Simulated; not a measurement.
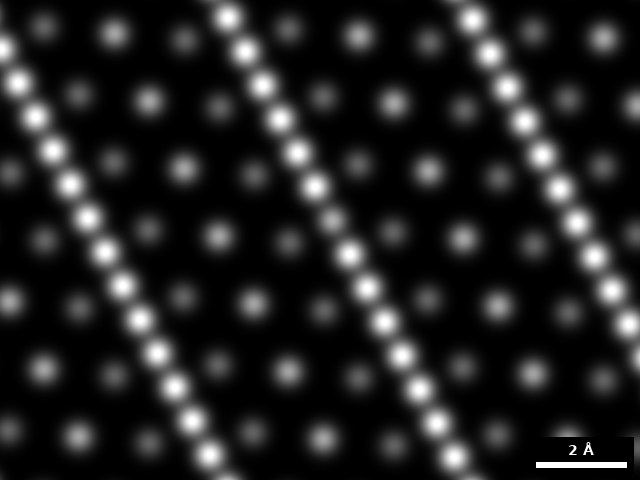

Z-contrast image of CaFe$_{2}$P$_{2}$ (I4/mmm, No. 139) along [210]. Simulated incoherent Z contrast: every atom adds Z^1.8 spread by a probe of 0.54 Å full width; channelling and multiple scattering are left out.

The sample is 3 repeats (25.4 Å) thick. One point defect was put into the perfect crystal, without relaxing the atoms around it. Brightness is counted from the darkest point of the image. Host structure: the geometry relaxed with the program, DFT PBEsol, scalar-relativistic, plane waves, PAW.

Question: Where is the defect (in Å from the left and the top edge), and what does its contrast suggest?

Answer: At about 7 Å from the left and 5 Å from the top. The column is dimmer, which points to a vacancy or a lighter atom. The column holds 3 atoms (Fe) through the sample, and one Fe atom is missing, so its peak drops to about 65 % of that of its equals.

The PBEsol cell relaxation behind this (5 atoms in its input) took 98 s of wall time on 4 threads of Intel Xeon at 2.5 GHz (Skylake/Cascade Lake), with a peak memory of 0.69 GiB. The host was shared with other jobs. The program was a development build.
